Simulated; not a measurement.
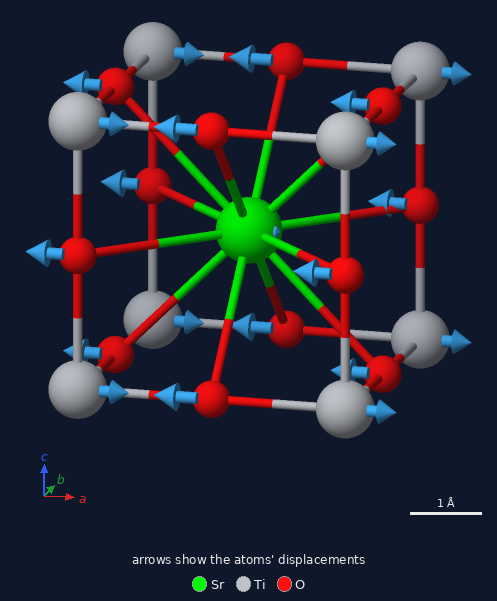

The lowest optical mode of solid SrTiO3 (a generated structure), space group Pm-3m (No. 221), at the zone centre. The blue arrows are the displacements of the atoms (eigenvector over the root of the mass), of arbitrary overall length and sign. Style: ball-and-stick. Shown: the cell of the calculation, slightly off an axis.

All numbers below come from an electronic-structure code, DFT PBE, scalar-relativistic, plane waves, PAW.

The input:
```yaml
crystal:
  lattice:
    - [3.9364490185, 0.0, 0.0]
    - [0.0, 3.9364490185, 0.0]
    - [0.0, 0.0, 3.9364490185]
  atoms:
    - { symbol: Sr, position: [0.5, 0.5, 0.5] }
    - { symbol: Ti, position: [0.0, 0.0, 0.0] }
    - { symbol: O, position: [0.0, 0.0, 0.5] }
    - { symbol: O, position: [0.0, 0.5, 0.0] }
    - { symbol: O, position: [0.5, 0.0, 0.0] }
basis:
  ecutwfc: 420
kpoints:
  mp_grid: { grid: [8, 8, 8] }
hamiltonian:
  xc: pbe
scf:
  occupations: { method: fixed }
output:
  eigenvalues: true
phonons:
  method: dfpt
  dielectric: true
  rigid_motions: translations
  eigenvectors: true
  qmesh: [2, 2, 2]
  temperatures: { t_max: 1000, t_step: 100 }
  qpath:
    path:
      - [[0.0, 0.0, 0.0], [0.0, 0.5, 0.0], [0.5, 0.5, 0.0], [0.0, 0.0, 0.0], [0.5, 0.5, 0.5], [0.0, 0.5, 0.0]]
      - [[0.5, 0.5, 0.5], [0.5, 0.5, 0.0]]
    npoints: 8
```

Launched with:
```bash
dft run input.yaml --threads 1 --pin off --max-ram 2560MiB --backend cpu --events-out ev --progress --plain --runs-dir out
```

Frequencies are those without the non-analytic (LO–TO) term.

Question: Is the structure stable against all modes at this point?

Answer: No. This is the T₁u mode (triply degenerate; one member of the set is drawn) at 140i cm⁻¹, the lowest optical level, infrared-active by symmetry. All motion is along a; it stretches short O–Ti bonds (1.97 Å); the kinetic energy is shared as O 64 %, Ti 33 %, Sr 3 %. The frequency is imaginary, so the structure is unstable against this distortion. Freezing in the drawn pattern lowers the space group from Pm-3m to P4mm (No. 99). Its infrared intensity is 230 (D/Å)²/amu for the set.

Timing: the PBE phonon run behind this took 12 min on one thread of Arm Neoverse V1, with a peak memory of 1.2 GiB. The host was shared, so the time is rough. The program was a development build.
